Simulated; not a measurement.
## Run report: CH4, geometry relaxation (part 2 of 3)

The same run, continued: CH4 (I4/mmm, 5 atoms in the cell); DFT, r2SCAN+rVV10, plane waves, PAW, no spin polarisation; cutoff 500 eV, 10×10×10 k-mesh, Fermi–Dirac smearing of 0.03 eV. The structure was built on a prototype by a generator. The geometry comes from this level: PBEsol.

Geometry of the input (Å; fractional positions):
```
-2.4566  2.4566  1.2237
2.4566  -2.4566  1.2237
2.4566  2.4566  -1.2237
H  0.6263  0.6262  0.2525
H  0.6262  0.3737  -0.0001
H  0.3738  0.6263  1.0001
H  0.3737  0.3738  0.7475
C  0.0000  0.0000  0.0000
```

### Log, continued
```
relax step  31: F+E_penalty+E_count = -307.91663575 eV  Δ(F+E_penalty+E_count) = +5.822e-2 eV  max|allowed force component| = 5.971e-1 eV/Å  Δτ_max = 0.1983 Å  P = -2.544 GPa  Ω = 33.807 Å³  energy of the carried Pulay correction = -1.843e-3 eV  (6 SCF iters, dr2 threshold 5.00e-7 eV, rejected (line search))
SCF 32 converged in 8 iterations: F = -307.975414 eV  dr2 = 4.58e-13
relax step  32: F+E_penalty+E_count = -307.97541400 eV  Δ(F+E_penalty+E_count) = -5.560e-4 eV  max|allowed force component| = 3.328e-2 eV/Å  Δτ_max = 0.0142 Å  P = +0.350 GPa  Ω = 33.910 Å³  energy of the carried Pulay correction = -1.885e-3 eV  (8 SCF iters, accepted)
SCF 33 converged in 5 iterations: F = -307.976424 eV  dr2 = 6.08e-9
relax step  33: F+E_penalty+E_count = -307.97642360 eV  Δ(F+E_penalty+E_count) = -1.010e-3 eV  max|allowed force component| = 3.598e-3 eV/Å  Δτ_max = 0.0379 Å  P = -0.025 GPa  Ω = 33.687 Å³  energy of the carried Pulay correction = -1.795e-3 eV  (5 SCF iters, dr2 threshold 5.00e-7 eV, accepted)
SCF 34 converged in 5 iterations: F = -307.976563 eV  dr2 = 8.29e-10
relax step  34: F+E_penalty+E_count = -307.97656318 eV  Δ(F+E_penalty+E_count) = -1.396e-4 eV  max|allowed force component| = 1.421e-3 eV/Å  Δτ_max = 0.0132 Å  P = -0.011 GPa  Ω = 33.638 Å³  energy of the carried Pulay correction = -1.775e-3 eV  (5 SCF iters, dr2 threshold 9.44e-9 eV, accepted)
SCF 35 converged in 5 iterations: F = -307.979590 eV  dr2 = 1.75e-11
relax step  35: F+E_penalty+E_count = -307.97958979 eV  Δ(F+E_penalty+E_count) = -3.027e-3 eV  max|allowed force component| = 1.174e-3 eV/Å  Δτ_max = 0.0000 Å  P = +0.080 GPa  Ω = 33.638 Å³  stress off target by 1.06e-1 GPa  SCF on the basis re-selected at this cell (its energy is not comparable with the rows above)  (5 SCF iters)
SCF 36 converged in 4 iterations: F = -307.979664 eV  dr2 = 3.51e-9
relax step  36: F+E_penalty+E_count = -307.97966390 eV  Δ(F+E_penalty+E_count) = -7.412e-5 eV  max|allowed force component| = 5.372e-3 eV/Å  Δτ_max = 0.0173 Å  P = +0.029 GPa  Ω = 33.673 Å³  energy of the carried Pulay correction = -1.374e-5 eV  (4 SCF iters, dr2 threshold 2.83e-8 eV, accepted)
rVV10 density: all electrons in the spheres
iter 1 solved again at ethr=1.96e-7 eV; its pass at ethr=3.10e-3 eV (dr2=1.57e-5 eV) is discarded
SCF iter   1: F=—  HF=-307.979673 eV  |F-HF|=—  |Δ(HF+E_count)|=         —  Δρ=4.17e-6  dr2=3.98e-9  dr2_τ=1.80e-10  ethr=1.96e-7  ⟨swp⟩=3.0  Hψ=12139  notcnv=0
eigensolver tolerance schedule: the retry pair's looser diagonalisation over-reported the residual by 3942.99 of it (diagonalisation noise at 0.33 of the residual, at the tolerance the schedule requests for it); recorded, not acted on — ethr = c·dr2/N_el stays at c = 1.0e-1
preconditioner: auto → LDOS  [metal: Δε(μ)=0.001 eV  Ē_g=14.400 eV  σ=0.030 eV  W_gap=0.01  n_scr=4 (ndim 8)  ℏωp=18.1 eV  f_vac=0.082  D(μ)=2.27/eV (n_scr^D=20)  β→1.0]
SCF iter   2: F=—  HF=-307.979673 eV  |F-HF|=—  |Δ(HF+E_count)|=   4.07e-8  Δρ=2.15e-6  dr2=8.92e-10  dr2_τ=4.59e-11  ethr=4.97e-11  ⟨swp⟩=2.3  Hψ=1884  notcnv=0
SCF iter   3: F=—  HF=-307.979673 eV  |F-HF|=—  |Δ(HF+E_count)|=  1.15e-10  Δρ=6.14e-7  dr2=8.24e-11  dr2_τ=4.22e-12  ethr=1.12e-11  ⟨swp⟩=1.9  Hψ=1712  notcnv=0
SCF iter   4: F=-307.979673 eV  HF=-307.979673 eV  |F-HF|=6.82e-13  |Δ(HF+E_count)|=  4.83e-12  Δρ=8.94e-8  dr2=9.51e-13  dr2_τ=8.17e-14  ethr=1.00e-12  ⟨swp⟩=5.7  Hψ=4508  notcnv=0
SCF 37 converged in 4 iterations: F = -307.979673 eV  dr2 = 9.51e-13
relax step  37: F+E_penalty+E_count = -307.97967306 eV  Δ(F+E_penalty+E_count) = -9.152e-6 eV  max|allowed force component| = 5.381e-3 eV/Å  Δτ_max = 0.0000 Å  P = +0.029 GPa  Ω = 33.673 Å³  stress off target by 3.09e-2 GPa  SCF on the basis re-selected at this cell (its energy is not comparable with the rows above)  (4 SCF iters)
```

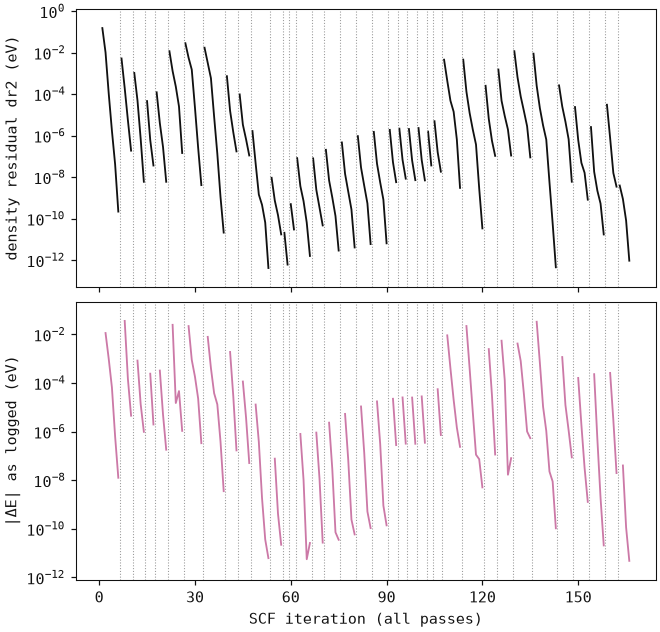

**Figure 1.** Convergence of the self-consistent field: density residual dr2 and size of the energy change against the SCF iteration. The dotted lines part the SCF passes of the relaxation: geometry steps, rejected trials and re-solves on a re-selected basis. The 37 passes take 2 to 8 iterations each, 166 in all.

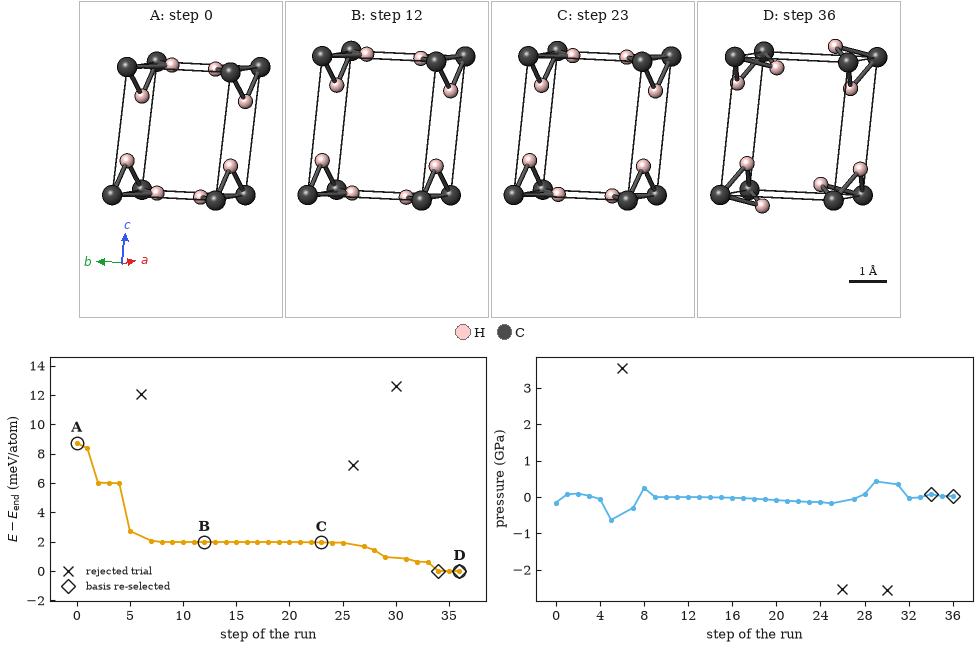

**Figure 2.** Frames of the relaxation (ball-and-stick view of the reduced cell, seen at an oblique angle) above the curves, on which the letters mark them (the first geometry is step 0 here and step 1 in the log).

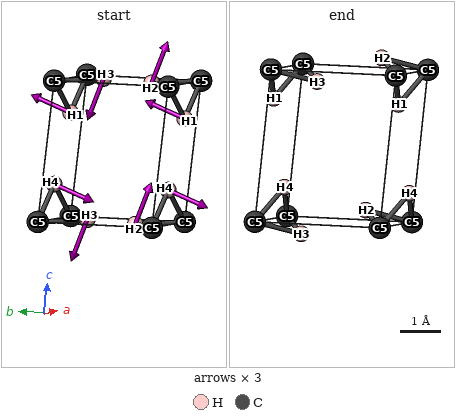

**Figure 3.** Before (left) and after (right) the relaxation, at one scale (ball-and-stick view of the reduced cell, seen at an oblique angle). The pink arrows give the displacements (without the part carried along by the change of the cell), magnified 3 times. The largest moves relative to the cell, 0.38 Å, are those of H1, H2, H3 and H4. C stays in place. Cell: a 2.447 → 2.391 Å (−2.3 %), b = c 3.683 → 3.939 Å (+6.9 %), α 83.7° → 84.7°, β 70.6° → 72.3°, γ 70.6° → 72.3°. Volume +14.0 %. Distances before and after: H1–C5 1.506 → 1.484 Å. The space group (tolerance 0.01 Å) goes from I4/mmm (No. 139) to I4/m (No. 87). The energy falls by 8.7 meV per atom in 34 geometry steps. Largest force component: 0.13 eV/Å at the start, 0.0054 eV/Å at the end. The pressure goes from −0.15 to 0.03 GPa. The line search rejected the trial steps at points 6, 26, 30 (counted from 0) and went back. 1 further SCF at an unchanged geometry re-selected the plane-wave basis for the new cell. The energy change given includes the shifts at the re-selections in mid-walk, which come without any move. A last SCF at the same geometry on a re-selected plane-wave basis shifts the energy by next to nothing (0.0 meV per atom). (Atoms are counted from 1 in the order of the input.)

```
basis re-selected at this cell: Δ(F+E_penalty+E_count) = -9.152e-6 eV, ΔP = -0.001 GPa vs the last step (what re-selecting the basis moved, of the pressure what is left beyond the Pulay correction that the steps carried, after the strain that the cell walked since its last selection, with what the two solves' SCF thresholds leave and, on support functions, any second-order correction that the steps lacked; it is no measure of the basis error at this ecutwfc). This SCF's stress stands 3.09e-2 GPa from its target on what of the cell is left free (relax.cell.stress_tol is 5.00e-2 GPa) and its largest allowed force component is 5.38e-3 eV/Å (relax.f_tol is 1.00e-2 eV/Å): within both
SCF converged after 4 iterations
Free energy (F): -307.979673 eV
Harris-Foulkes:  -307.979673 eV  (|F-HF|=6.82e-13)
Internal energy: -307.973515 eV  (E = F + TS)
E sigma→0 (E₀):  -307.976594 eV
Entropy (-TS):   -0.006158 eV (-1.232 meV/atom)
Fermi energy:    1.981439 eV
--- Per-component energies (eV) ---
  E_band       = -48.591678
  E_kinetic    = 135.836468
  E_local      = -274.250419  (includes V_loc(G=0)·N_el)
  E_nonlocal   = 32.329405
  E_hartree    = 86.085893
  E_xc         = -80.853674
  E_vxc        = -114.290121  (∫ρ·V_xc dr)
  E_paw        = -101.269181  (= ΣΔE_a)
  E_vpaw       = -7.221295  (= ΣTr[D̂ρ^β])
  E_aug_tail   = -0.000813  (compensation charges beyond the density's cutoff)
  E_vtau       = 6.833307  (kinetic-family band-sum trace: ∫τ·v_τ [+ j·A + Jᵃ·Aᵃ] dr)
  E_ewald      = -105.826420
  E_core_change = -0.024774  (= ΣΔE_core)
  E_smearing   = -0.006158  (= −TS)
  E_closure    = 0.000000  (closes the sum)
  Σ components = -307.979673   (vs F -307.979673, Δ=0.00e0)
--- Forces (eV/Å), atoms counted from 1 ---
  atom   1  H     -0.00254533    -0.00538076     0.00000000
  atom   2  H      0.00538076    -0.00254533    -0.00000000
  atom   3  H     -0.00538076     0.00254533     0.00000000
  atom   4  H      0.00254533     0.00538076    -0.00000000
  atom   5  C      0.00000000    -0.00000000    -0.00000000
  max |Σ_I F_I| component: 8.67e-19 eV/Å
--- Stress (GPa, compression-positive) ---
        0.030912       0.000000       0.000000
       -0.000000       0.030912      -0.000000
        0.000000      -0.000000       0.024118
  P = ⅓ Tr σ = 0.0286 GPa (0.286 kbar)
--- Band table (eV; the first three rows and the last of 144) ---
  k-point 0: bands = ["-16.2045", "-5.0117", "-5.0117", "3.2514", "3.8433", "4.7901", "10.4128", "12.2276", "12.5952"]
  k-point 1: bands = ["-16.1794", "-5.2135", "-4.9937", "3.4865", "3.8388", "4.9511", "10.2883", "11.3994", "12.5659"]
  k-point 2: bands = ["-16.1121", "-5.6949", "-4.9457", "3.8273", "3.9734", "5.4606", "9.8549", "10.6702", "12.4588"]
  k-point 143: bands = ["-15.6616", "-6.4010", "-6.4010", "3.0763", "3.7485", "8.8584", "10.8753", "10.8753", "13.1680"]
--- Relaxed structure (35 steps of the walk, 32 accepted, 2 SCFs on fresh bases) ---
  F+E_penalty+E_count = -307.97967306 eV   max|allowed force component| = 5.381e-3 eV/Å   (the final SCF, on the basis selected at the relaxed cell)
  cell:  # Å, volume = 33.6726 Å³
    - [-2.6537024211453764, 2.6537024211453764, 1.1953966611158915]
    - [2.6537024211453764, -2.6537024211453764, 1.1953966611158915]
    - [2.6537024211453764, 2.6537024211453764, -1.1953966611158915]
  atoms:
    - { symbol: H, position: [0.6545440280301591, 0.5594714861133457, 0.21401551414350484] }
    - { symbol: H, position: [0.5594714861133459, 0.3454559719698409, -0.09507254191681348] }
    - { symbol: H, position: [0.44052851388665415, 0.6545440280301592, 1.0950725419168132] }
    - { symbol: H, position: [0.3454559719698408, 0.4405285138866542, 0.7859844858564948] }
    - { symbol: C, position: [5.558503288154351e-19, -2.810973144139485e-20, 5.2774059737403505e-19] }
```

### Trajectory as extended XYZ (Å, eV, eV/Å), 37 frames, from step=1 to step=37
```
5
Lattice="-2.4566 2.4566 1.2237 2.4566 -2.4566 1.2237 2.4566 2.4566 -1.2237" Properties=species:S:1:pos:R:3:forces:R:3 step=1 energy=-307.93595 pressure_GPa=-0.15
H     0.6201    0.6207    1.2237   -0.1339  -0.1340   0.0000
H    -0.6207    0.6201    1.2237    0.1340  -0.1339   0.0000
H     3.0773    1.8365    0.0000   -0.1340   0.1339   0.0000
H     1.8365    1.8359    0.0000    0.1339   0.1340   0.0000
C     0.0000    0.0000    0.0000    0.0000   0.0000   0.0000
5
Lattice="-2.5360 2.5360 1.2336 2.5360 -2.5360 1.2336 2.5360 2.5360 -1.2336" Properties=species:S:1:pos:R:3:forces:R:3 step=2 energy=-307.93782 pressure_GPa=0.08
H     0.6025    0.6031    1.2336    0.1707   0.1709   0.0000
H    -0.6031    0.6025    1.2336   -0.1709   0.1707   0.0000
H     3.1392    1.9335    0.0000    0.1709  -0.1707   0.0000
H     1.9335    1.9329    0.0000   -0.1707  -0.1709   0.0000
C     0.0000    0.0000    0.0000    0.0000   0.0000   0.0000
5
Lattice="-2.5327 2.5327 1.2222 2.5327 -2.5327 1.2222 2.5327 2.5327 -1.2222" Properties=species:S:1:pos:R:3:forces:R:3 step=3 energy=-307.94952 pressure_GPa=0.10
H     0.6129    0.6135    1.2222    0.0014   0.0014   0.0000
H    -0.6135    0.6129    1.2222   -0.0014   0.0014   0.0000
H     3.1462    1.9198    0.0000    0.0014  -0.0014   0.0000
H     1.9198    1.9192    0.0000   -0.0014  -0.0014   0.0000
C     0.0000    0.0000    0.0000    0.0000   0.0000   0.0000
5
Lattice="-2.5413 2.5413 1.2217 2.5413 -2.5413 1.2217 2.5413 2.5413 -1.2217" Properties=species:S:1:pos:R:3:forces:R:3 step=4 energy=-307.94964 pressure_GPa=0.04
H     0.6131    0.6137    1.2217    0.0031   0.0031   0.0000
H    -0.6137    0.6131    1.2217   -0.0031   0.0031   0.0000
H     3.1550    1.9283    0.0000    0.0031  -0.0031   0.0000
H     1.9283    1.9276    0.0000   -0.0031  -0.0031   0.0000
C     0.0000    0.0000    0.0000    0.0000   0.0000   0.0000
5
Lattice="-2.5521 2.5521 1.2204 2.5521 -2.5521 1.2204 2.5521 2.5521 -1.2204" Properties=species:S:1:pos:R:3:forces:R:3 step=5 energy=-307.94970 pressure_GPa=-0.06
H     0.6136    0.6142    1.2204    0.0045   0.0045   0.0000
H    -0.6142    0.6136    1.2204   -0.0045   0.0045   0.0000
H     3.1662    1.9385    0.0000    0.0045  -0.0045   0.0000
H     1.9385    1.9379    0.0000   -0.0045  -0.0045   0.0000
C     0.0000    0.0000    0.0000    0.0000   0.0000   0.0000
5
Lattice="-2.6473 2.6473 1.2036 2.6473 -2.6473 1.2036 2.6473 2.6473 -1.2036" Properties=species:S:1:pos:R:3:forces:R:3 step=6 energy=-307.96597 pressure_GPa=-0.63
H     0.6179    0.6185    1.2036    0.0613   0.0614   0.0000
H    -0.6185    0.6179    1.2036   -0.0614   0.0613   0.0000
H     3.2658    2.0294    0.0000    0.0614  -0.0613   0.0000
H     2.0294    2.0287    0.0000   -0.0613  -0.0614   0.0000
C     0.0000    0.0000    0.0000    0.0000   0.0000   0.0000
5
Lattice="-2.7689 2.7689 1.1644 2.7689 -2.7689 1.1644 2.7689 2.7689 -1.1644" Properties=species:S:1:pos:R:3:forces:R:3 step=7 energy=-307.91919 pressure_GPa=3.56 accepted=F
H     0.6231    0.6239    1.1644   -0.0718  -0.0718   0.0000
H    -0.6239    0.6231    1.1644    0.0718  -0.0718   0.0000
H     3.3927    2.1458    0.0000   -0.0718   0.0718   0.0000
H     2.1458    2.1450    0.0000    0.0718   0.0718   0.0000
C     0.0000    0.0000    0.0000    0.0000   0.0000   0.0000
5
Lattice="-2.6846 2.6846 1.1966 2.6846 -2.6846 1.1966 2.6846 2.6846 -1.1966" Properties=species:S:1:pos:R:3:forces:R:3 step=8 energy=-307.96932 pressure_GPa=-0.29
H     0.6214    0.6221    1.1966   -0.0067  -0.0067   0.0000
H    -0.6221    0.6214    1.1966    0.0067  -0.0067   0.0000
H     3.3067    2.0632    0.0000   -0.0067   0.0067   0.0000
H     2.0632    2.0625    0.0000    0.0067   0.0067   0.0000
C     0.0000    0.0000    0.0000    0.0000   0.0000   0.0000
5
Lattice="-2.6606 2.6606 1.1942 2.6606 -2.6606 1.1942 2.6606 2.6606 -1.1942" Properties=species:S:1:pos:R:3:forces:R:3 step=9 energy=-307.96974 pressure_GPa=0.25
H     0.6206    0.6213    1.1942    0.0022   0.0022   0.0000
H    -0.6213    0.6206    1.1942   -0.0022   0.0022   0.0000
H     3.2819    2.0400    0.0000    0.0022  -0.0022   0.0000
H     2.0400    2.0393    0.0000   -0.0022  -0.0022   0.0000
C     0.0000    0.0000    0.0000    0.0000   0.0000   0.0000
5
Lattice="-2.6664 2.6664 1.1955 2.6664 -2.6664 1.1955 2.6664 2.6664 -1.1955" Properties=species:S:1:pos:R:3:forces:R:3 step=10 energy=-307.96978 pressure_GPa=0.00
H     0.6209    0.6216    1.1955   -0.0007  -0.0006   0.0000
H    -0.6216    0.6209    1.1955    0.0006  -0.0007   0.0000
H     3.2880    2.0455    0.0000   -0.0006   0.0007   0.0000
H     2.0455    2.0448    0.0000    0.0007   0.0006   0.0000
C     0.0000    0.0000    0.0000    0.0000   0.0000   0.0000
5
Lattice="-2.6683 2.6683 1.1955 2.6683 -2.6683 1.1955 2.6683 2.6683 -1.1955" Properties=species:S:1:pos:R:3:forces:R:3 step=11 energy=-307.96976 pressure_GPa=-0.00
H     0.6209    0.6216    1.1955   -0.0004  -0.0004   0.0000
H    -0.6216    0.6209    1.1955    0.0004  -0.0004   0.0000
H     3.2899    2.0475    0.0000   -0.0004   0.0004   0.0000
H     2.0475    2.0467    0.0000    0.0004   0.0004   0.0000
C     0.0000    0.0000    0.0000    0.0000   0.0000   0.0000
5
Lattice="-2.6685 2.6685 1.1955 2.6685 -2.6685 1.1955 2.6685 2.6685 -1.1955" Properties=species:S:1:pos:R:3:forces:R:3 step=12 energy=-307.96976 pressure_GPa=0.00
H     0.6209    0.6216    1.1955    0.0000   0.0000   0.0000
H    -0.6216    0.6209    1.1955    0.0000   0.0000   0.0000
H     3.2901    2.0476    0.0000    0.0000   0.0000   0.0000
H     2.0476    2.0469    0.0000    0.0000   0.0000   0.0000
C     0.0000    0.0000    0.0000    0.0000   0.0000   0.0000
5
Lattice="-2.6685 2.6685 1.1955 2.6685 -2.6685 1.1955 2.6685 2.6685 -1.1955" Properties=species:S:1:pos:R:3:forces:R:3 step=13 energy=-307.96976 pressure_GPa=0.00
H     0.6209    0.6216    1.1955    0.0000   0.0000   0.0000
H    -0.6216    0.6209    1.1955    0.0000   0.0000   0.0000
H     3.2901    2.0476    0.0000    0.0000   0.0000   0.0000
H     2.0476    2.0469    0.0000    0.0000   0.0000   0.0000
C     0.0000    0.0000    0.0000    0.0000   0.0000   0.0000
```

The r2SCAN+rVV10 relaxation behind this (5 atoms in its input) took 2.4 min (wall time) on 2 threads of Arm Neoverse V2, with a peak memory of 0.51 GiB. Command: `dft run input.yaml --threads 2 --pin off --max-ram 2211MiB --backend cpu --events-out ev --progress --plain --runs-dir out`. The host was shared, and the program was a development build.
